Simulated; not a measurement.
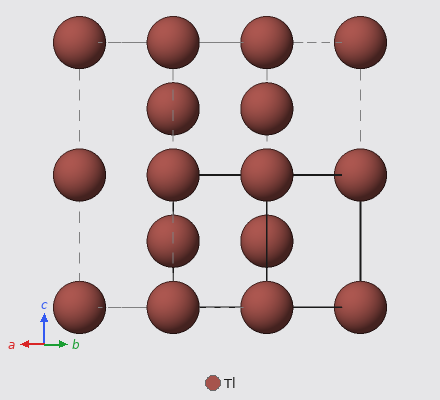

The structure, seen along [110]; the drawing may span several cells.

Given this structure, the input geometry of an electronic-structure calculation (not necessarily at equilibrium); the starting structure was generated, so it need not be a known form of this composition, written in its standard cell:

```yaml
crystal:
  lattice:
    - [3.91506, 0.00000, 0.00000]
    - [0.00000, 3.91506, 0.00000]
    - [0.00000, 0.00000, 3.91506]
  atoms:
    - { symbol: Tl, position: [0.00000, 0.00000, 0.00000] }
    - { symbol: Tl, position: [0.50000, 0.50000, 0.50000] }
```

What does the kinematic electron diffraction pattern along [110] look like at 300 kV (B = 0.5 Å²)?

Answer. The spots form a rectangular net whose two shortest vectors correspond to d = 2.77 Å and 1.96 Å, 90.0° apart. They are 1 -1 0 and 0 0 2. The pattern has symmetry 2mm. The lattice centring (I) removes all reflections that break h + k + l = 2n.

Strongest reflections with d > 0.80 Å, one of each family (|F|² from tabulated Gaussian fits of the electron scattering factors, times a small damping for the curvature of the Ewald sphere):

| hkl | d (Å) | I (strongest = 100) |
| --- | --- | --- |
| 1 -1 0 | 2.768 | 100 |
| 0 0 2 | 1.958 | 60 |
| 1 -1 2 | 1.598 | 41 |
| 2 -2 0 | 1.384 | 30 |
| 2 -2 2 | 1.130 | 18 |
| 0 0 4 | 0.979 | 12 |

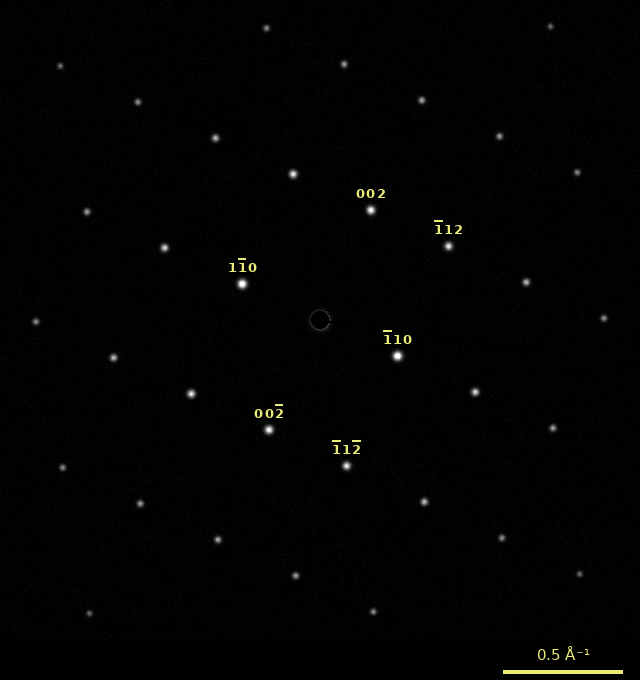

Calculated pattern, seen from the source side with [110] pointing towards the source.

The r2SCAN single point behind this needed 13 s of wall time on 2 threads (processor not recorded). The program was a development build.
